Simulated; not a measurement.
LuSb: phonon calculation (part 2 of 2)

The same run, continued: LuSb (Fm-3m, 2 atoms in the cell); DFT PBEsol, scalar-relativistic, plane waves, PAW, no spin polarisation; cutoff 420 eV, 10×10×10 k-mesh, Gaussian smearing of 0.15 eV. The structure was built on a prototype by a generator; it need not be a known phase. It belongs to a series of runs on one base structure; here: phonons by finite displacements.

Geometry of the input (Å; fractional positions):
```
0.0000  2.9966  2.9966
2.9966  0.0000  2.9966
2.9966  2.9966  0.0000
Lu 0.5000  0.5000  0.5000
Sb 0.0000  0.0000  0.0000
```

**The program's output, continued**
```
  k-point 0: bands = ["-43.5447", "-43.5432", "-43.5432", "-43.5432", "-43.5432", "-43.5428", "-43.5428", "-43.5428", "-15.2844", "-15.2844", "-15.2844", "-15.2844", "-15.2844", "-15.2844", "-15.2844", "-15.2844", "-15.2183", "-15.2183", "-15.2178", "-15.2178", "-15.2178", "-15.2144", "-15.2144", "-15.2144", "-15.1845", "-15.1845", "-15.1845", "-15.1845", "-15.1810", "-15.1810", "-15.1810", "-15.1782", "-15.1782", "-15.1782", "-15.1736", "-15.1736", "-15.1736", "-15.1736", "-15.1736", "-15.1736",
      "-15.1736", "-15.1736", "-15.1696", "-15.1696", "-15.1696", "-15.1696", "-15.1696", "-15.1696", "-14.2788", "-14.2788", "-14.2788", "-14.2788", "-14.2756", "-14.2756", "-14.2756", "-14.2390", "-14.2390", "-14.2390", "-14.2390", "-14.2390", "-14.2390", "-14.2134", "-14.2134", "-14.2134", "-14.1425", "-14.1425", "-14.1425", "-14.1425", "-14.1425", "-14.1425", "-14.1425", "-14.1425", "2.2588", "3.8544", "3.8544", "3.8544", "4.1200", "4.1200", "4.1200", "4.1200",
      "7.6524", "7.6524", "7.6524", "7.6638", "7.6638", "7.6638", "7.6638", "7.6638", "7.6638", "7.6705", "7.6813", "7.6813", "7.6813", "7.6813", "7.6813", "7.6813", "7.6813", "7.6813", "7.6814", "7.6814", "7.6814", "7.6829", "7.6829", "7.6829", "7.6829", "7.6896", "7.6896", "7.6896", "7.6908", "7.6908", "7.6908", "7.6908", "7.6908", "7.6908", "7.6918", "7.6918", "7.6918", "7.6974", "7.6974", "7.6974",
      "7.6974", "7.6974", "7.6974", "7.6974", "7.6974", "7.7023", "7.7023", "7.7023", "7.7035", "7.7035", "7.7035", "7.7035", "7.7196", "7.7196", "7.7196", "7.7196", "7.8242", "7.8242", "7.8242", "7.8242", "9.4559", "9.4559", "9.4559", "10.9607", "10.9607", "10.9607", "10.9607", "10.9607", "10.9607", "10.9607", "10.9607", "11.9877", "11.9877", "11.9877", "11.9877", "11.9877", "11.9877", "12.2706", "12.2706", "12.2706",
      "13.7970", "13.7970", "13.7970", "14.0516", "14.0516", "14.0516", "14.6459", "14.6459", "14.6459", "14.8527", "14.8527", "15.8490", "15.8490", "15.8490", "16.0926", "16.0926", "16.0926", "16.0926", "16.2046", "16.2046", "16.2046", "16.2046", "16.2046"]
  k-point 1: bands = ["-43.5445", "-43.5433", "-43.5431", "-43.5431", "-43.5431", "-43.5428", "-43.5428", "-43.5428", "-15.2786", "-15.2786", "-15.2786", "-15.2784", "-15.2784", "-15.2782", "-15.2782", "-15.2782", "-15.2248", "-15.2248", "-15.2247", "-15.2247", "-15.2247", "-15.2216", "-15.2216", "-15.2216", "-15.1838", "-15.1835", "-15.1835", "-15.1835", "-15.1808", "-15.1808", "-15.1808", "-15.1787", "-15.1779", "-15.1779", "-15.1741", "-15.1741", "-15.1739", "-15.1739", "-15.1739", "-15.1732",
      "-15.1732", "-15.1732", "-15.1707", "-15.1707", "-15.1707", "-15.1701", "-15.1701", "-15.1701", "-14.2762", "-14.2762", "-14.2762", "-14.2727", "-14.2682", "-14.2682", "-14.2682", "-14.2369", "-14.2369", "-14.2369", "-14.2292", "-14.2292", "-14.2292", "-14.2198", "-14.2063", "-14.2063", "-14.1535", "-14.1535", "-14.1535", "-14.1512", "-14.1512", "-14.1512", "-14.1489", "-14.1489", "2.3827", "3.8387", "3.8731", "3.8731", "3.8731", "4.0856", "4.0856", "4.0856",
      "7.6509", "7.6536", "7.6559", "7.6559", "7.6640", "7.6640", "7.6640", "7.6668", "7.6668", "7.6668", "7.6696", "7.6696", "7.6696", "7.6719", "7.6815", "7.6815", "7.6815", "7.6821", "7.6821", "7.6821", "7.6825", "7.6825", "7.6837", "7.6837", "7.6837", "7.6842", "7.6903", "7.6903", "7.6903", "7.6911", "7.6911", "7.6911", "7.6911", "7.6911", "7.6911", "7.6923", "7.6923", "7.6923", "7.6929", "7.6929",
      "7.6949", "7.6949", "7.6949", "7.6966", "7.6966", "7.6966", "7.7003", "7.7003", "7.7010", "7.7010", "7.7010", "7.7024", "7.7034", "7.7073", "7.7073", "7.7073", "8.0466", "8.0466", "8.0466", "8.3548", "9.4456", "9.4456", "9.4456", "10.8186", "10.8186", "10.8186", "11.0375", "11.0375", "11.0375", "11.0986", "11.0986", "11.1610", "11.1610", "11.1610", "11.8562", "11.8562", "11.8562", "12.5328", "12.8724", "12.8724",
      "12.8724", "13.0254", "13.0254", "14.2887", "14.2887", "14.5223", "15.2423", "15.2423", "15.2423", "15.3991", "15.4463", "15.4463", "15.4463", "15.6884", "15.6884", "15.8642", "15.8642", "16.0849", "16.0849", "16.0849", "16.1452", "16.1452", "16.1452"]
  k-point 2: bands = ["-43.5442", "-43.5437", "-43.5430", "-43.5430", "-43.5430", "-43.5429", "-43.5429", "-43.5429", "-15.2628", "-15.2628", "-15.2628", "-15.2623", "-15.2623", "-15.2614", "-15.2614", "-15.2614", "-15.2423", "-15.2423", "-15.2423", "-15.2418", "-15.2418", "-15.2398", "-15.2398", "-15.2398", "-15.1821", "-15.1812", "-15.1812", "-15.1812", "-15.1803", "-15.1803", "-15.1803", "-15.1802", "-15.1769", "-15.1769", "-15.1754", "-15.1754", "-15.1745", "-15.1745", "-15.1745", "-15.1732",
      "-15.1732", "-15.1732", "-15.1724", "-15.1724", "-15.1724", "-15.1712", "-15.1712", "-15.1712", "-14.2697", "-14.2697", "-14.2697", "-14.2637", "-14.2637", "-14.2637", "-14.2567", "-14.2365", "-14.2171", "-14.2171", "-14.2171", "-14.2042", "-14.2042", "-14.2042", "-14.1879", "-14.1879", "-14.1823", "-14.1823", "-14.1823", "-14.1745", "-14.1745", "-14.1745", "-14.1661", "-14.1661", "2.7387", "3.2707", "3.9272", "3.9272", "3.9272", "4.0070", "4.0070", "4.0070",
      "7.6447", "7.6472", "7.6639", "7.6639", "7.6639", "7.6641", "7.6641", "7.6641", "7.6655", "7.6655", "7.6748", "7.6748", "7.6748", "7.6755", "7.6781", "7.6781", "7.6801", "7.6813", "7.6813", "7.6813", "7.6833", "7.6833", "7.6833", "7.6861", "7.6861", "7.6861", "7.6873", "7.6873", "7.6873", "7.6889", "7.6889", "7.6889", "7.6899", "7.6899", "7.6924", "7.6924", "7.6924", "7.6929", "7.6929", "7.6929",
      "7.6947", "7.6947", "7.6947", "7.6953", "7.6953", "7.6964", "7.6964", "7.6964", "7.6965", "7.6965", "7.6965", "7.7016", "7.7016", "7.7016", "7.7027", "7.7031", "8.5913", "8.5913", "8.5913", "9.2159", "9.2159", "9.2159", "9.4913", "10.5048", "10.5048", "10.5048", "10.5445", "10.5445", "10.5445", "10.9470", "11.2533", "11.2533", "11.2533", "11.5055", "11.5055", "11.5593", "11.5593", "11.5593", "12.1618", "12.1618",
      "13.5965", "13.5965", "13.5965", "14.4955", "14.4955", "14.4955", "14.6660", "14.6660", "14.6773", "14.9139", "15.2293", "15.2293", "16.0759", "16.0759", "16.0759", "16.2021", "16.2021", "16.2021", "16.4043", "16.4043", "16.4043", "16.4963", "16.4963"]
  k-point 9: bands = ["-43.5439", "-43.5435", "-43.5435", "-43.5433", "-43.5429", "-43.5429", "-43.5429", "-43.5428", "-15.2742", "-15.2742", "-15.2731", "-15.2731", "-15.2644", "-15.2639", "-15.2624", "-15.2621", "-15.2411", "-15.2411", "-15.2407", "-15.2407", "-15.2289", "-15.2287", "-15.2286", "-15.2277", "-15.1805", "-15.1805", "-15.1801", "-15.1798", "-15.1790", "-15.1790", "-15.1790", "-15.1782", "-15.1765", "-15.1762", "-15.1758", "-15.1758", "-15.1758", "-15.1755", "-15.1755", "-15.1752",
      "-15.1746", "-15.1746", "-15.1745", "-15.1739", "-15.1720", "-15.1720", "-15.1708", "-15.1707", "-14.2591", "-14.2591", "-14.2568", "-14.2502", "-14.2467", "-14.2467", "-14.2459", "-14.2429", "-14.2350", "-14.2304", "-14.2249", "-14.2232", "-14.2232", "-14.2222", "-14.2093", "-14.2093", "-14.1832", "-14.1805", "-14.1801", "-14.1707", "-14.1619", "-14.1619", "-14.1575", "-14.1575", "3.0028", "3.4545", "3.4545", "3.5023", "4.0374", "4.0704", "4.0704", "4.1082",
      "7.6544", "7.6568", "7.6568", "7.6636", "7.6640", "7.6648", "7.6655", "7.6655", "7.6664", "7.6683", "7.6729", "7.6729", "7.6733", "7.6757", "7.6786", "7.6810", "7.6814", "7.6814", "7.6820", "7.6827", "7.6827", "7.6840", "7.6840", "7.6840", "7.6845", "7.6850", "7.6850", "7.6856", "7.6859", "7.6859", "7.6861", "7.6868", "7.6878", "7.6886", "7.6886", "7.6905", "7.6908", "7.6908", "7.6911", "7.6914",
      "7.6917", "7.6920", "7.6920", "7.6924", "7.6927", "7.6950", "7.6954", "7.6955", "7.6955", "7.6988", "7.6988", "7.6991", "7.7044", "7.7075", "7.7078", "7.7078", "8.8105", "8.8105", "9.2300", "9.3445", "9.3974", "9.3974", "9.4437", "9.8993", "10.2864", "10.2990", "10.2990", "10.3989", "10.7954", "11.0223", "11.0223", "11.0245", "11.1344", "11.1344", "11.3808", "11.4493", "11.4493", "11.6043", "11.8023", "11.8941",
      "13.6997", "14.0667", "14.4151", "14.4577", "14.4577", "14.8356", "15.0819", "15.0819", "15.2954", "15.3510", "15.5366", "15.5366", "15.6979", "15.6979", "15.7195", "15.8293", "16.0245", "16.0716", "16.0933", "16.0933", "16.2134", "16.2523", "16.3485"]
--- Phonons: 2 displaced members + reference (amplitude 0.0025 Å, Σ member SCF iterations 23) ---
  symmetry images taken by strict's conditions (phonons.symmetry_images: auto; settled by no image being taken that strict refuses)
  ASR residual: 6.178e-5 → 0.000e0 eV/Å²; symmetrization residual: 4.917e-5 eV/Å²
  largest component of a force at the reference: 2.7e-28 eV/Å
  ASR residual per site (eV/Å²): 3.39e-5 6.18e-5
  Γ frequencies (cm⁻¹): 0.00 0.00 0.00 148.24 148.24 148.24
  density of states and harmonic sums: on the 18×18×18 q-mesh, interpolated from the force constants of a 2×2×2 supercell (no non-analytic term)
  largest difference from the sums on the solved wave vectors: F 8.21e-2 eV, S 1.14e-4 and C_V 3.23e-5 eV/K
  zero-point energy: 0.040263 eV/cell   skipped modes (ω ≤ 0): 3   left out of the sums: 8.57e-5 of the cell's modes: C_V's classical limit lies that fraction below 3 k_B per atom; for a crystal, a wire or a layer, F and S can be off by more, and a phonons.interpolated_qmesh denser along its periods is the remedy for the sampling
```

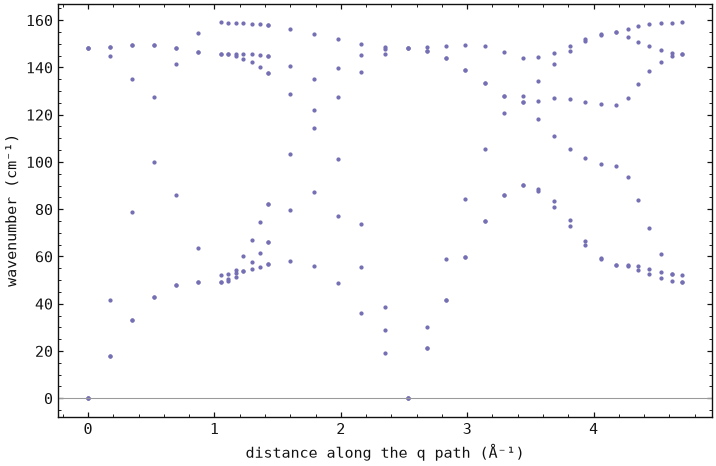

Phonon frequencies along the path of the input (imaginary ones negative). The highest is 159 cm⁻¹; no branch is clearly imaginary on this path.

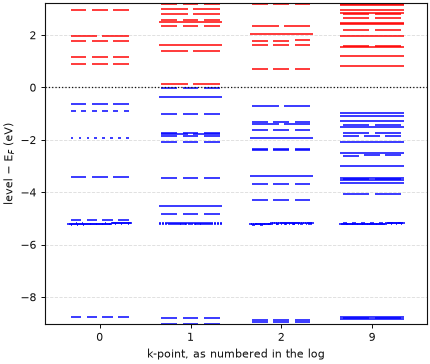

Kohn–Sham levels near the Fermi level (dotted) at the few k-points that the log prints; levels within 0.02 eV of each other stand side by side. The system is metallic on the full mesh.

Run time: the PBEsol phonon run behind this took 3.1 min on 4 threads of Arm Neoverse V1, with a peak memory of 2.5 GiB. Command: `dft run input.yaml --threads 4 --pin off --max-ram 8192MiB --backend cpu --events-out ev --progress --plain --runs-dir out`. The host was shared with other jobs. The program was a development build.
